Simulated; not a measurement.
# ZnO: geometry relaxation

ZnO (Pm-3m, 2 atoms in the cell), computed with DFT, PBE, PAW with the program's default frozen-core files, scalar-relativistic, no spin polarisation.

The structure was built on a prototype by a generator; it need not be a known phase. Its volume is 0.62 times that of the source entry. It belongs to a series of runs on one base structure; here: CsCl relaxed under pressure, PAW files. Figures and captions count atoms from 1; the log counts them from 0 in places.

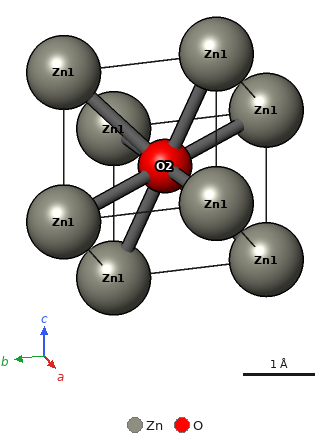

Fig. 1: The structure as given in the input (ball-and-stick view of the cell of the calculation, seen at an oblique angle; atoms are numbered from 1 in the order of the input). Near neighbours in the crystal (not all of them lie inside the picture): Zn has 8 O at 1.99 Å; O has 8 Zn at 1.99 Å.

## Input
```yaml
crystal:
  lattice:
    - [2.2924628032, 0.0, 0.0]
    - [0.0, 2.2924628032, 0.0]
    - [0.0, 0.0, 2.2924628032]
  atoms:
    - { symbol: Zn, position: [0.0, 0.0, 0.0] }
    - { symbol: O, position: [0.5, 0.5, 0.5] }
kpoints:
  mp_grid: { grid: [16, 16, 16] }
scf:
  occupations: { method: fermi_dirac, width: 0.1 }
hamiltonian:
  xc: pbe
  pseudopotentials: { kind: paw }
output:
  forces: true
  stress: true
  eigenvalues: true
  write_density: true
  write_potential: true
  elf: true
  volumetric_format: npy
relax:
  f_tol: 0.005
  max_steps: 40
  cell: { p_target: 230.0, stress_tol: 0.115 }
```

Machine: 1 thread of Intel Xeon (Sapphire Rapids), 64 GiB of memory available, shared host.

Run as:
```bash
dft run input.yaml --threads 1 --pin off --max-ram 3584MiB --backend cpu --events-out ev --progress --plain --runs-dir out
```

## What the program printed
```
Engine: dft, x86_64-unknown-linux-gnu
Pseudopotentials: kind: paw
Pseudopotential: Zn, paw, valence charge 12, recommended cutoff 420 eV (normal), Zn.paw
Pseudopotential: O, paw, valence charge 6, recommended cutoff 420 eV (normal), O.paw
Functional definition: PBE
  parameter kappa = 0.804
  parameter beta = 0.06672455060314922
  exchange = pbe_x(kappa = kappa, mu = beta*pi^2/3)
  correlation = pbe_c(beta = beta)
Crystal: 2 atoms, lattice volume = 12.048 Å³
Basis set: ecut = 420 eV, 251 PW (Γ), exchange–correlation on 32×32×32 points (8 copies of the dense FFT grid, shifted against one another)
Bands: 13, of which v1, the nominal top of the filled ones, is band 9 counted from 1 (8 counted from 0)
Symmetry: 48 space group operations
Space group: Pm-3m (ITA 221), of the structure as read, at distance tolerance 2.3e-5 Å
k-points: 165 of 4096
Non-local potential: Zn, projectors of the file, l = 0: 2, l = 1: 2, l = 2: 3, l = 3: 1
Non-local potential: O, projectors of the file, l = 0: 2, l = 1: 2, l = 2: 1
PAW form: soft (Blöchl's): semilocal exchange-correlation on the pseudo side does not see the compensation charge
PAW one-centre angular grid: Zn, 590 points (default); XC on 64 Gauss nodes
PAW one-centre angular grid: O, 110 points (default); XC on 64 Gauss nodes
Initial density: superposition of atomic densities (neutral atoms: chi_scale 0, normalization atom), corrected by the library's trained network
Initial wavefunctions: pseudopotential atomic-orbital guess
Functional: x = pbe(κ = 0.804, μ = 0.2195149727645171), c = pbe(β = 0.06672455060314922)
SCF iter   1: F=—  HF=-3882.043920 eV  |F-HF|=—  |Δ(HF+E_count)|=         —  Δρ=1.24e-2  dr2=1.06e-2  ethr=1.77e-3  ⟨swp⟩=5.4  Hψ=12353  notcnv=0
preconditioner: auto → none  [insulator: Δε(μ)=2.996 eV  Ē_g=21.575 eV  σ=0.100 eV  W_gap=1.00  n_scr=6 (ndim 8)  ℏωp=45.4 eV  f_vac=0.000  D(μ)=0.00/eV (n_scr^D=0)  ε∞_Penn≈5.4]
SCF iter   2: F=—  HF=-3882.041806 eV  |F-HF|=—  |Δ(HF+E_count)|=   2.11e-3  Δρ=5.39e-3  dr2=1.26e-3  ethr=5.88e-5  ⟨swp⟩=2.4  Hψ=4993  notcnv=0
SCF iter   3: F=—  HF=-3882.041897 eV  |F-HF|=—  |Δ(HF+E_count)|=   9.05e-5  Δρ=1.69e-3  dr2=1.18e-4  ethr=7.00e-6  ⟨swp⟩=2.8  Hψ=3424  notcnv=0
SCF iter   4: F=—  HF=-3882.042052 eV  |F-HF|=—  |Δ(HF+E_count)|=   1.55e-4  Δρ=2.13e-3  dr2=2.13e-4  ethr=6.54e-7  ⟨swp⟩=2.0  Hψ=3471  notcnv=0
SCF iter   5: F=—  HF=-3882.041987 eV  |F-HF|=—  |Δ(HF+E_count)|=   6.51e-5  Δρ=4.27e-4  dr2=9.24e-6  ethr=6.54e-7  ⟨swp⟩=2.0  Hψ=3332  notcnv=0
SCF iter   6: F=—  HF=-3882.041833 eV  |F-HF|=—  |Δ(HF+E_count)|=   1.54e-4  Δρ=5.09e-5  dr2=1.41e-7  ethr=5.13e-8  ⟨swp⟩=2.1  Hψ=3366  notcnv=0
SCF iter   7: F=-3882.041833 eV  HF=-3882.041833 eV  |F-HF|=8.07e-10  |Δ(HF+E_count)|=   1.53e-8  Δρ=3.36e-6  dr2=6.39e-10  ethr=5.56e-10  ⟨swp⟩=9.4  Hψ=15066  notcnv=0
SCF 1 converged in 7 iterations: F = -3882.041833 eV  dr2 = 6.39e-10
  greatest PAW one-centre occupation: 0.995 electrons in one spin orbital (limit 2), on the Zn atom at site 0 (counted from 0), in its partial waves of l = 2
relax step   1: F+E_penalty+E_count = -3882.04183292 eV  Δ(F+E_penalty+E_count) = +0.000e0 eV  max|allowed force component| = 7.050e-30 eV/Å  Δτ_max = 0.0000 Å  P = +226.204 GPa  Ω = 12.048 Å³  (7 SCF iters, dr2 threshold 1.00e-7 eV, accepted)
Crystal: 2 atoms, lattice volume = 12.015 Å³
Initial density: handed on by an earlier stage of this run
Initial wavefunctions: those handed on with the density
iter 1 solved again at ethr=2.95e-7 eV; its pass at ethr=3.10e-3 eV (dr2=5.31e-5 eV) is discarded
SCF iter   1: F=—  HF=-3881.996195 eV  |F-HF|=—  |Δ(HF+E_count)|=         —  Δρ=8.37e-4  dr2=5.18e-5  ethr=2.95e-7  ⟨swp⟩=2.3  Hψ=13599  notcnv=0
preconditioner: auto → none  [insulator: Δε(μ)=2.976 eV  Ē_g=21.614 eV  σ=0.100 eV  W_gap=1.00  n_scr=6 (ndim 8)  ℏωp=45.4 eV  f_vac=0.000  D(μ)=0.00/eV (n_scr^D=0)  ε∞_Penn≈5.4]
SCF iter   2: F=—  HF=-3881.996025 eV  |F-HF|=—  |Δ(HF+E_count)|=   1.69e-4  Δρ=1.73e-4  dr2=1.97e-6  ethr=2.88e-7  ⟨swp⟩=2.1  Hψ=3564  notcnv=0
SCF iter   3: F=—  HF=-3881.996025 eV  |F-HF|=—  |Δ(HF+E_count)|=   4.09e-7  Δρ=3.97e-5  dr2=6.58e-8  ethr=1.11e-9  ⟨swp⟩=10.6  Hψ=18304  notcnv=0
SCF iter   4: F=-3881.996025 eV  HF=-3881.996025 eV  |F-HF|=4.99e-8  |Δ(HF+E_count)|=   1.02e-7  Δρ=3.33e-5  dr2=6.70e-8  ethr=3.65e-10  ⟨swp⟩=9.1  Hψ=15709  notcnv=0
SCF 2 converged in 4 iterations: F = -3881.996025 eV  dr2 = 6.70e-8
relax step   2: F+E_penalty+E_count = -3881.99602475 eV  Δ(F+E_penalty+E_count) = +4.581e-2 eV  max|allowed force component| = 2.385e-30 eV/Å  Δτ_max = 0.0000 Å  P = +228.923 GPa  Ω = 12.015 Å³  energy of the carried Pulay correction = +3.605e-4 eV  (4 SCF iters, dr2 threshold 2.00e-7 eV, accepted)
Crystal: 2 atoms, lattice volume = 12.002 Å³
iter 1 solved again at ethr=4.68e-8 eV; its pass at ethr=3.10e-3 eV (dr2=8.43e-6 eV) is discarded
SCF iter   1: F=—  HF=-3881.977956 eV  |F-HF|=—  |Δ(HF+E_count)|=         —  Δρ=3.36e-4  dr2=8.20e-6  ethr=4.68e-8  ⟨swp⟩=2.4  Hψ=13634  notcnv=0
preconditioner: auto → none  [insulator: Δε(μ)=2.985 eV  Ē_g=21.628 eV  σ=0.100 eV  W_gap=1.00  n_scr=6 (ndim 8)  ℏωp=45.5 eV  f_vac=0.000  D(μ)=0.00/eV (n_scr^D=0)  ε∞_Penn≈5.4]
SCF iter   2: F=—  HF=-3881.977802 eV  |F-HF|=—  |Δ(HF+E_count)|=   1.54e-4  Δρ=6.78e-5  dr2=2.61e-7  ethr=4.55e-8  ⟨swp⟩=2.1  Hψ=3592  notcnv=0
SCF iter   3: F=-3881.977802 eV  HF=-3881.977802 eV  |F-HF|=2.30e-8  |Δ(HF+E_count)|=   3.49e-8  Δρ=2.04e-5  dr2=1.67e-8  ethr=1.11e-9  ⟨swp⟩=9.5  Hψ=16802  notcnv=0
SCF 3 converged in 3 iterations: F = -3881.977802 eV  dr2 = 1.67e-8
relax step   3: F+E_penalty+E_count = -3881.97780246 eV  Δ(F+E_penalty+E_count) = +1.822e-2 eV  max|allowed force component| = 6.574e-31 eV/Å  Δτ_max = 0.0000 Å  P = +230.002 GPa  Ω = 12.002 Å³  energy of the carried Pulay correction = +5.030e-4 eV  (3 SCF iters, dr2 threshold 2.00e-7 eV, accepted)
Initial wavefunctions: pseudopotential atomic-orbital guess (no wavefunctions were taken with the density)
iter 1 solved again at ethr=3.08e-8 eV; its pass at ethr=3.10e-3 eV (dr2=5.55e-6 eV) is discarded
SCF iter   1: F=—  HF=-3881.977509 eV  |F-HF|=—  |Δ(HF+E_count)|=         —  Δρ=5.08e-5  dr2=5.29e-8  ethr=3.08e-8  ⟨swp⟩=3.7  Hψ=18833  notcnv=0
preconditioner: auto → none  [insulator: Δε(μ)=2.984 eV  Ē_g=21.627 eV  σ=0.100 eV  W_gap=1.00  n_scr=6 (ndim 8)  ℏωp=45.5 eV  f_vac=0.000  D(μ)=0.00/eV (n_scr^D=0)  ε∞_Penn≈5.4]
SCF iter   2: F=—  HF=-3881.977358 eV  |F-HF|=—  |Δ(HF+E_count)|=   1.51e-4  Δρ=2.47e-5  dr2=1.25e-8  ethr=2.94e-10  ⟨swp⟩=2.1  Hψ=3659  notcnv=0
SCF iter   3: F=—  HF=-3881.977358 eV  |F-HF|=—  |Δ(HF+E_count)|=   9.13e-9  Δρ=6.13e-6  dr2=2.31e-9  ethr=6.95e-11  ⟨swp⟩=2.2  Hψ=3449  notcnv=0
SCF iter   4: F=—  HF=-3881.977358 eV  |F-HF|=—  |Δ(HF+E_count)|=   1.35e-9  Δρ=1.67e-6  dr2=1.50e-10  ethr=1.28e-11  ⟨swp⟩=2.0  Hψ=3448  notcnv=0
SCF iter   5: F=-3881.977358 eV  HF=-3881.977358 eV  |F-HF|=2.27e-12  |Δ(HF+E_count)|=  4.55e-13  Δρ=4.48e-7  dr2=1.29e-11  ethr=1.00e-12  ⟨swp⟩=6.3  Hψ=10321  notcnv=0
SCF 4 converged in 5 iterations: F = -3881.977358 eV  dr2 = 1.29e-11
relax step   4: F+E_penalty+E_count = -3881.97735792 eV  Δ(F+E_penalty+E_count) = +4.445e-4 eV  max|allowed force component| = 1.726e-31 eV/Å  Δτ_max = 0.0000 Å  P = +229.938 GPa  Ω = 12.002 Å³  stress off target by 6.22e-2 GPa  SCF on the basis re-selected at this cell (its energy is not comparable with the rows above)  (5 SCF iters)
```

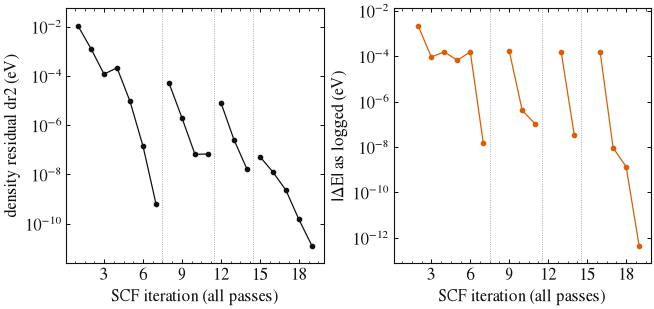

Fig. 2: Convergence of the self-consistent field: density residual dr2 and size of the energy change against the SCF iteration. The dotted lines part the SCF passes of the relaxation: geometry steps, rejected trials and re-solves on a re-selected basis. The passes take 7, 4, 3 and 5 iterations.

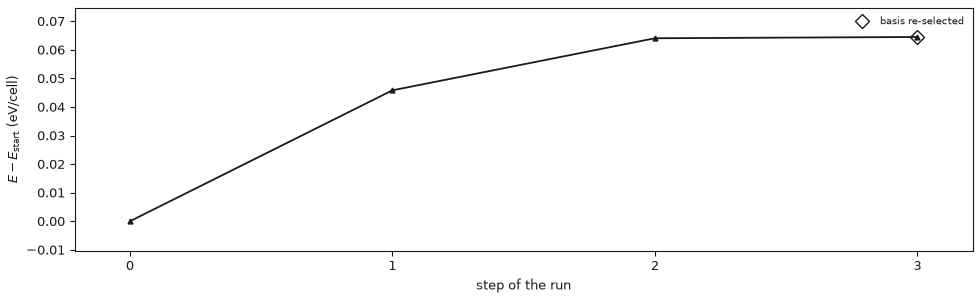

Fig. 3: Progress of the relaxation, step by step (the first geometry is step 0 here and step 1 in the log). After 2 geometry steps the energy has risen by 64.0 meV per cell of the calculation. All forces vanish by symmetry, so only the cell relaxes. Pressure: 226.20 GPa at the start and 229.94 GPa at the end. The atoms keep their places relative to the cell (all moves are under 0.005 Å). The volume changes by −0.4 %, with a = b = c 2.292 → 2.290 Å (−0.1 %). The space group stays Pm-3m (No. 221). A last SCF at the same geometry on a re-selected plane-wave basis shifts the energy by +0.4 meV per cell of the calculation.

```
basis re-selected at this cell: Δ(F+E_penalty+E_count) = +4.445e-4 eV, ΔP = -0.064 GPa vs the last step (what re-selecting the basis moved, of the pressure what is left beyond the Pulay correction that the steps carried, after the strain that the cell walked since its last selection, with what the two solves' SCF thresholds leave and, on support functions, any second-order correction that the steps lacked; it is no measure of the basis error at this ecutwfc). This SCF's stress stands 6.22e-2 GPa from its target on what of the cell is left free (relax.cell.stress_tol is 1.15e-1 GPa) and its largest allowed force component is 1.73e-31 eV/Å (relax.f_tol is 5.00e-3 eV/Å): within both
SCF converged after 5 iterations
Free energy (F): -3881.977358 eV
Harris-Foulkes:  -3881.977358 eV  (|F-HF|=2.27e-12)
Internal energy: -3881.977358 eV  (E = F + TS)
E sigma→0 (E₀):  -3881.977358 eV
Fermi energy:    22.742168 eV
--- Per-component energies (eV) ---
  E_band       = 237.200046
  E_kinetic    = 327.027725
  E_local      = -1241.698690  (includes V_loc(G=0)·N_el)
  E_nonlocal   = 674.511926
  E_hartree    = 537.551205
  E_xc         = -216.679748
  E_vxc        = -154.200402  (∫ρ·V_xc dr)
  E_paw        = -1993.568664  (= ΣΔE_a)
  E_vpaw       = -443.545237  (= ΣTr[D̂ρ^β])
  E_aug_tail   = 0.002332  (compensation charges beyond the density's cutoff)
  E_ewald      = -1969.123444
  E_smearing   = -0.000000  (= −TS)
  E_closure    = 0.000000  (closes the sum)
  Σ components = -3881.977358   (vs F -3881.977358, Δ=0.00e0)
--- Forces (eV/Å), atoms counted from 1 ---
  atom   1  Zn    -0.00000000     0.00000000    -0.00000000
  atom   2  O      0.00000000     0.00000000    -0.00000000
  max |Σ_I F_I| component: 3.45e-31 eV/Å
--- Stress (GPa, compression-positive) ---
      229.937847      -0.000000      -0.000000
       -0.000000     229.937847       0.000000
       -0.000000       0.000000     229.937847
  P = ⅓ Tr σ = 229.9378 GPa (2299.378 kbar)
--- Band table (eV; the first three rows and the last of 165) ---
  k-point 0: bands = ["-2.9704", "12.2691", "12.2691", "14.9970", "14.9970", "14.9970", "18.1465", "18.1465", "18.1465", "24.0500", "37.4300", "37.4300", "46.0442"]
  k-point 1: bands = ["-2.8914", "12.2558", "12.2845", "14.8808", "14.8808", "15.0005", "17.7519", "18.2971", "18.2971", "24.3865", "37.4127", "37.4656", "45.8707"]
  k-point 2: bands = ["-2.6585", "12.1591", "12.3285", "14.5933", "14.5933", "15.0107", "16.8850", "18.6855", "18.6855", "25.1519", "37.2672", "37.5724", "45.3514"]
  k-point 164: bands = ["3.9291", "9.8698", "9.8698", "9.8698", "15.6740", "15.6740", "19.7310", "19.7310", "19.7310", "26.7706", "26.7706", "26.7706", "37.9911"]
--- Relaxed structure (3 steps of the walk, 3 accepted, 1 SCFs on fresh bases) ---
  F+E_penalty+E_count = -3881.97735792 eV   max|allowed force component| = 1.726e-31 eV/Å   (the final SCF, on the basis selected at the relaxed cell)
  cell:  # Å, volume = 12.0024 Å³
    - [2.2895841094320977, -2.467597741246146e-34, -2.728400754548584e-34]
    - [-2.3873506602300114e-34, 2.2895841094320977, 2.6080301330243816e-34]
    - [-2.728400754548584e-34, 2.6080301330243816e-34, 2.2895841094320977]
  atoms:
    - { symbol: Zn, position: [2.4374921501159254e-48, 6.836864698523426e-39, -1.3673729396250937e-38] }
    - { symbol: O, position: [0.5, 0.5, 0.5] }
```

## File rho_z.tsv
```
# z_ang	rho[e/angstrom^3]
# format = dft-planar-average/11
# lattice	2.289584109	-0.000000000	-0.000000000
# lattice	-0.000000000	2.289584109	0.000000000
# lattice	-0.000000000	0.000000000	2.289584109
# sites	2
# site	30	0.000000000	0.000000000	-0.000000000
# site	8	1.144792055	1.144792055	1.144792055
0.000000	3.104845e0
0.143099	2.611493e0
0.286198	1.671592e0
0.429297	1.039671e0
0.572396	8.562955e-1
0.715495	9.592641e-1
0.858594	1.184692e0
1.001693	1.388348e0
1.144792	1.467547e0
1.287891	1.388348e0
1.430990	1.184692e0
1.574089	9.592641e-1
1.717188	8.562955e-1
1.860287	1.039671e0
2.003386	1.671592e0
2.146485	2.611493e0
```

## Trajectory as extended XYZ (Å, eV, eV/Å), 4 frames, from step=1 to step=4
```
2
Lattice="2.2925 0.0000 0.0000 0.0000 2.2925 0.0000 0.0000 0.0000 2.2925" Properties=species:S:1:pos:R:3:forces:R:3 step=1 energy=-3882.04183 pressure_GPa=226.20
Zn    0.0000    0.0000    0.0000    0.0000   0.0000   0.0000
O     1.1462    1.1462    1.1462    0.0000   0.0000   0.0000
2
Lattice="2.2904 0.0000 0.0000 0.0000 2.2904 0.0000 0.0000 0.0000 2.2904" Properties=species:S:1:pos:R:3:forces:R:3 step=2 energy=-3881.99602 pressure_GPa=228.92
Zn    0.0000    0.0000    0.0000    0.0000   0.0000   0.0000
O     1.1452    1.1452    1.1452    0.0000   0.0000   0.0000
2
Lattice="2.2896 0.0000 0.0000 0.0000 2.2896 0.0000 0.0000 0.0000 2.2896" Properties=species:S:1:pos:R:3:forces:R:3 step=3 energy=-3881.97780 pressure_GPa=230.00
Zn    0.0000    0.0000    0.0000    0.0000   0.0000   0.0000
O     1.1448    1.1448    1.1448    0.0000   0.0000   0.0000
2
Lattice="2.2896 0.0000 0.0000 0.0000 2.2896 0.0000 0.0000 0.0000 2.2896" Properties=species:S:1:pos:R:3:forces:R:3 step=4 energy=-3881.97736 pressure_GPa=229.94
Zn    0.0000    0.0000    0.0000    0.0000   0.0000   0.0000
O     1.1448    1.1448    1.1448    0.0000   0.0000   0.0000
```

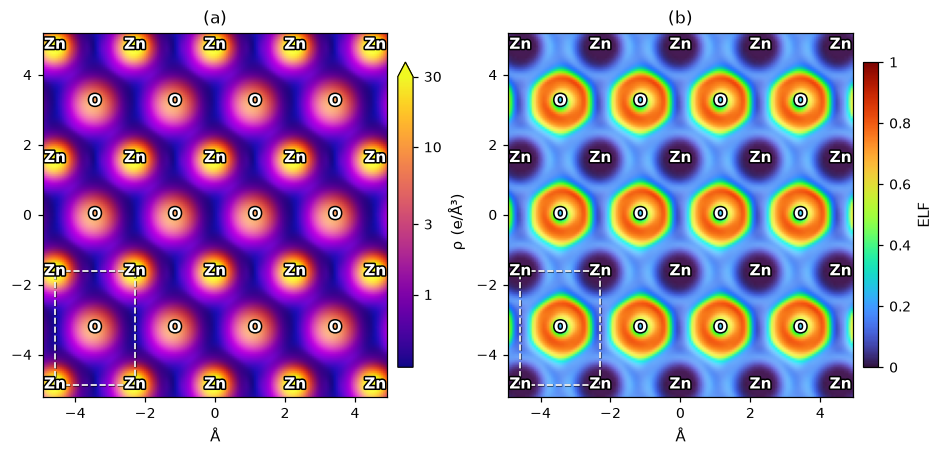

Fig. 4: (a) valence electron density; (b) electron localisation function on the (011) plane of the conventional cell. Atoms in the plane: Zn and O. Zn–O (1.98 Å): ρ is about 0.6 e/Å³ halfway; the ELF is about 0.20 at the midpoint. Away from the nuclei the density in this plane falls to 0.32 e/Å³ at its lowest. The fields are those of the smooth PAW valence density.

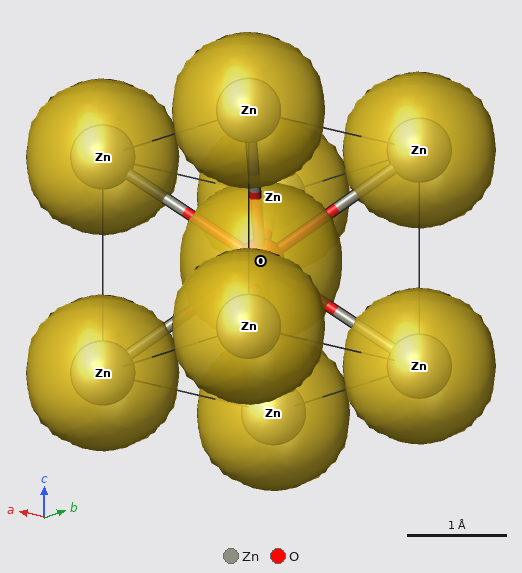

Fig. 5: Isosurface of the valence electron density at 0.8 e/Å³ (yellow), seen at an oblique angle. Sticks mark near contacts. The outline is the cell set on symmetry axes. At this value the density breaks into separate islands; it holds about 80 % of the electrons treated as valence. It is pinched off along the Zn–O (1.98 Å) contacts. On the grid the lowest density along these lines, outside the cores, is 0.6 e/Å³ (Zn–O, 1.98 Å).

## Results in brief

```tsv
quantity	value
outcome	converged
space group (tolerance 0.01 Å)	Pm-3m (221)
electrons treated	18
free energy	−3881.9774 eV
Fermi energy	22.742 eV
pressure	229.94 GPa
final volume	12.00 Å³
largest force (length of the vector) at the end	under 0.001 eV/Å
final cell	a = 2.290 Å, b = 2.290 Å, c = 2.290 Å, α = 90.00°, β = 90.00°, γ = 90.00°
wall time	6.5 s
peak memory	0.37 GiB
```

## Notes

The cell was relaxed to the target pressure of the input; what is minimised is then the enthalpy E + pV.
